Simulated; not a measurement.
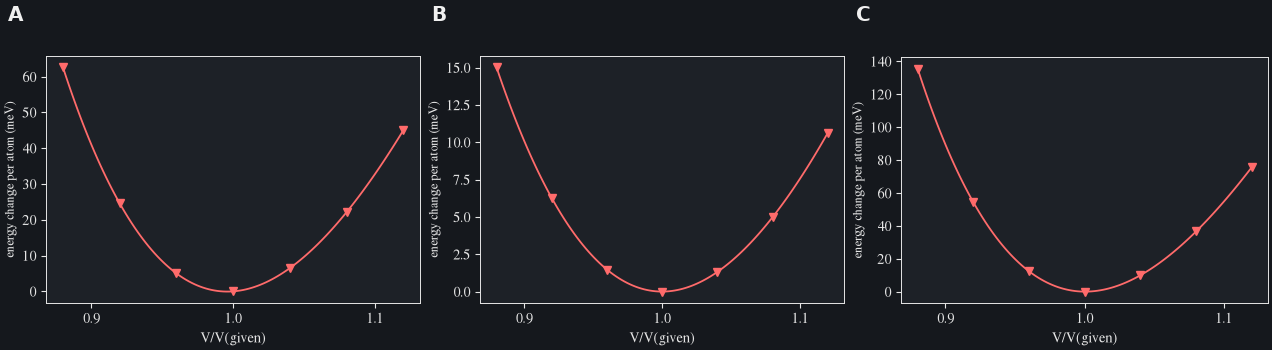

Each panel shows the energy change per atom against V/V(given) for one of these solids: Au, Fm-3m (No. 225), 18.5 Å³/atom; Li, P6_3/mmc (No. 194), 21.1 Å³/atom; Pb, P6/mmm (No. 191), 33.6 Å³/atom.

Calculation: plane-wave DFT, scalar-relativistic PAW made under PBE with cores redone for the functional, no dispersion; the given relaxed cell is scaled uniformly, energy at zero smearing counts from the unscaled cell, pressure at the given Fermi-Dirac smearing is positive in compression. Level: RPBE, no spin polarisation.

> Match the panels to the solids.

A is Pb (energy change per atom from 0.00 meV to 62.57 meV, V0 33.42 Å³/atom, B0 34.9 GPa); B is Li (energy change per atom from 0.00 meV to 15.02 meV, V0 21.06 Å³/atom, B0 13.2 GPa); C is Au (energy change per atom from 0 meV to 136 meV, V0 18.5 Å³/atom, B0 120 GPa).

Timing: 21 timed runs behind this (RPBE equation of state) needed 0.71 to 7.7 s of wall time each (median 1.9 s), on 2 to 4 threads (processor not recorded). The program was a development build.
